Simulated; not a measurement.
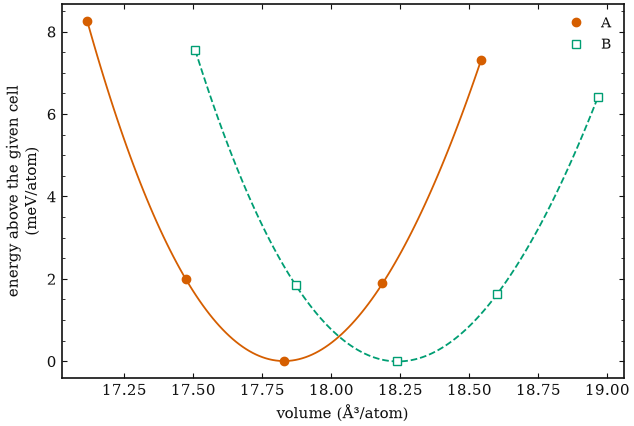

The figure compares two calculations of the energy against volume, each curve from its own zero. The first is for LuAl₃, space group Pm-3m (No. 221) (cell built by us, not taken from a database).

The cell holds 4 atoms.

Computed with an electronic-structure code: plane-wave density functional theory, PAW datasets, Gaussian smearing 0.05 eV: equation of state, the given cell scaled in volume with shape and atoms relaxed at each volume (as far as symmetry leaves them free); third-order Birch-Murnaghan fit. Level: PBEsol, no spin polarisation.

```json
{"setting": "PAW set", "value": "soft_2"}
{"setting": "wave cutoff", "value": "420 eV"}
{"setting": "k mesh", "value": "8×8×8"}
{"setting": "symmetry use", "value": "detected"}
```

In the second, Lu is replaced by Yb on all its sites, which gives YbAl₃ in the same structure.

Which of A and B is the second calculation, and what did the change do?

Answer. B. The equilibrium volume rises from 17.83 to 18.24 Å³/atom (+2.3 %) and the bulk modulus falls from 87.1 to 76.4 GPa (−12 %).

V0 and the bulk modulus come from third-order Birch–Murnaghan fits.

Timing: 10 of the runs behind this (PBEsol single point; inputs of 4 atoms) needed 2 to 9.7 s of wall time each (median 2.5 s), on 4 threads (processor not recorded). The program was a development build.
